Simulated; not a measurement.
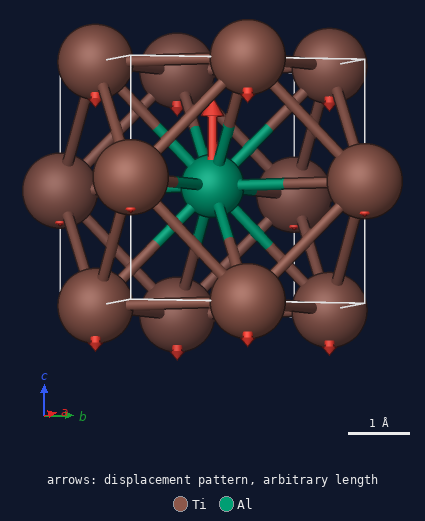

One vibrational mode of crystalline Ti$_{3}$Al (a generated structure) at the zone centre. The red arrows are the displacements of the atoms (eigenvector over the root of the mass), of arbitrary overall length and sign. The picture is a ball-and-stick view of the cell of the calculation, seen from a free direction.

The calculation used DFT PBE, scalar-relativistic, plane waves, PAW.

The input:
```yaml
crystal:
  lattice:
    - [4.0581244817, 0.0, 0.0]
    - [0.0, 4.0581244817, 0.0]
    - [0.0, 0.0, 4.0581244817]
  atoms:
    - { symbol: Ti, position: [0.0, 0.5, 0.0] }
    - { symbol: Ti, position: [0.0, 0.0, 0.5] }
    - { symbol: Ti, position: [0.5, 0.0, 0.0] }
    - { symbol: Al, position: [0.5, 0.5, 0.5] }
basis:
  ecutwfc: 420
kpoints:
  mp_grid: { grid: [12, 12, 12] }
hamiltonian:
  xc: pbe
scf:
  occupations: { method: fermi_dirac, width: 0.15 }
output:
  eigenvalues: true
phonons:
  method: dfpt
  eigenvectors: true
  qmesh: [2, 2, 2]
  temperatures: { t_max: 1000, t_step: 100 }
  qpath:
    path:
      - [[0.0, 0.0, 0.0], [0.0, 0.5, 0.0], [0.5, 0.5, 0.0], [0.0, 0.0, 0.0], [0.5, 0.5, 0.5], [0.0, 0.5, 0.0]]
      - [[0.5, 0.5, 0.5], [0.5, 0.5, 0.0]]
    npoints: 8
```

Run as
```bash
dft run input.yaml --threads 1 --pin off --max-ram 2560MiB --backend cpu --events-out ev --progress --plain --runs-dir out
```

The frequencies depend somewhat on the k-mesh and the smearing.

Describe the mode and give its frequency.

Answer. This is the T₁u mode (triply degenerate; one member of the set is drawn) at 286 cm⁻¹, the highest optical level, infrared-active by symmetry. All motion is along c; the kinetic energy is shared as Al 82 %, Ti 18 %. In this calculation the crystal has no gap, so free carriers would screen its infrared response.

Time and hardware: the PBE phonon run behind this needed 7.6 min (wall time) on one thread of Intel Xeon Platinum 8559C (Emerald Rapids), with a peak memory of 1.7 GiB. The host was shared, and the program was a development build.
